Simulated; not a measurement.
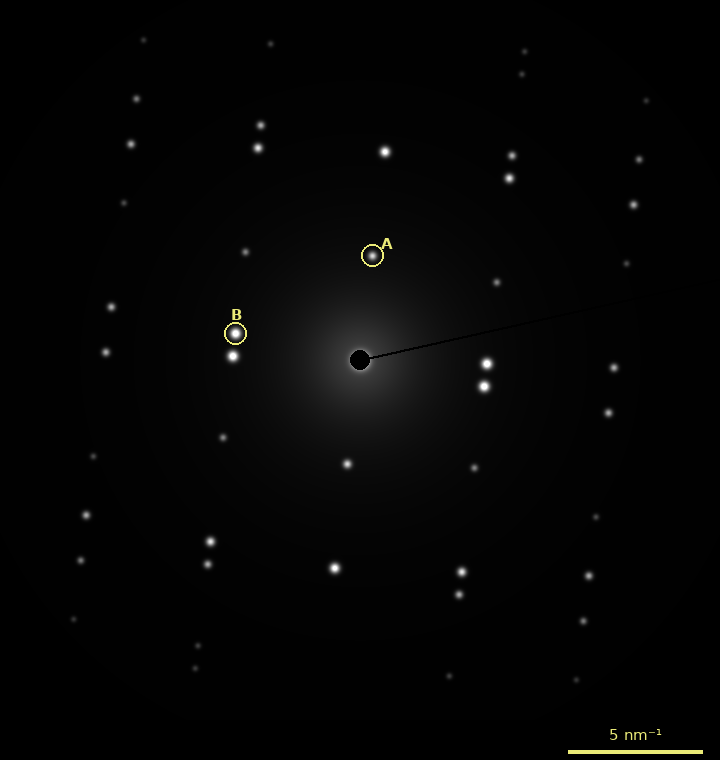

Kinematic zone-axis pattern, calculated for 120 keV electrons with B = 0.3 Å². Two individuals of a reflection twin are superposed (a geometric construction: whether this twin forms is not tested). Crystal: PW, space group P6_3/mmc (No. 194), a = 3.20 Å, c = 6.43 Å (hexagonal axes), zone axis [311]. Structure: coordinates from a relaxation with DFT PBEsol, scalar-relativistic, plane waves, PAW; the starting structure was generated, so it need not be a known form of this composition.

| atom | site | symmetry | x | y | z |
| --- | --- | --- | --- | --- | --- |
| W | 2a | -3m. | 0.0000 | 0.0000 | 0.0000 |
| P | 2c | -6m2 | 0.3333 | 0.6667 | 0.2500 |

In the first individual spot A is 0 -1 1 and spot B is 1 -1 -2.

Find the twin plane.

Answer. (01-1). The spot positions of the combined pattern are mirror-symmetric about the row through 0 1 -1 (d = 2.544 Å), which both individuals share, while a single individual has only symmetry 2 without that mirror line. Friedel's law adds a mirror line at right angles, along which no low-index reflection lies.

Which other reflections coincide?

Answer. Within the frame only the reflections of the common row coincide.

Cost: the PBEsol elastic-constant run behind this (4 atoms in its input) took 66 s of wall time on 4 threads (processor not recorded). Command: `dft run input.yaml --threads 4 --pin off --max-ram 4096MiB --backend cpu --events-out ev --progress --plain --runs-dir out`. The program was a development build.
